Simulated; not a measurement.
System: LiAlO₂, space group R-3m (No. 166) (cell built by us, not taken from a database).

Input file:
```
crystal:
  lattice:
    - [1.4011914819, 0.8089782793, 4.7301340429]
    - [-1.4011914819, 0.8089782793, 4.7301340429]
    - [0.0, -1.6179565586, 4.7301340429]
  atoms:
    - { symbol: Li, position: [1.0, 0.0, 0.0] }
    - { symbol: Al, position: [0.5, 0.5, 0.5] }
    - { symbol: O, position: [0.2387927774, 0.2387927774, 0.2387927774] }
    - { symbol: O, position: [0.7612072226, 0.7612072226, 0.7612072226] }
kpoints:
  mp_grid: { grid: [8, 8, 8] }
hamiltonian:
  xc: pbesol
scf:
  occupations: { method: fixed }
phonons:
  method: dfpt
  dielectric: true
  qpoints: [[0, 0, 0]]
  rigid_motions: translations
```

Launched with:
```bash
dft run input.yaml --threads 2 --pin off --max-ram 2211MiB --backend cpu --events-out ev --progress --plain --runs-dir out
```

Calculation: perturbation theory at the zone centre of a relaxed insulator, optical modes (intensities summed over a level), dielectric tensors and Born charges, a negative frequency is imaginary, spin-unpolarised plane waves. Level: PBEsol.

periodic directions 3; potentials PAW; wave cutoff 420 eV; k mesh 8×8×8.

Predict the infrared spectrum of the zone-centre phonons.

The strongest infrared line is at 463.1 cm⁻¹, followed by 395.9 (40 % of it), 251.5 (15 % of it) and 715.5 (7 % of it).

| frequency (cm⁻¹) | degeneracy | infrared ((debye/Å)²/amu) |
| --- | --- | --- |
| 251.5 | 2 | 5.86 |
| 395.9 | 1 | 15.9 |
| 411.9 | 2 | 0 |
| 463.1 | 2 | 39.8 |
| 627.5 | 1 | 0 |
| 715.5 | 1 | 2.61 |

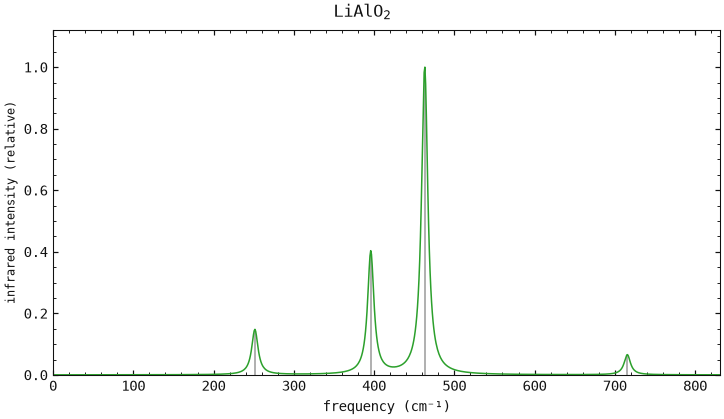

Lines are broadened by Lorentzians of 9.5 cm⁻¹ full width; the spectrum is scaled to its strongest line. These are zero-field (TO) frequencies; inactive modes don't show.

The PBEsol phonon run behind this took 1.7 min (wall time) on 2 threads of Arm Neoverse N1. The host was shared with other jobs. The program was a development build.
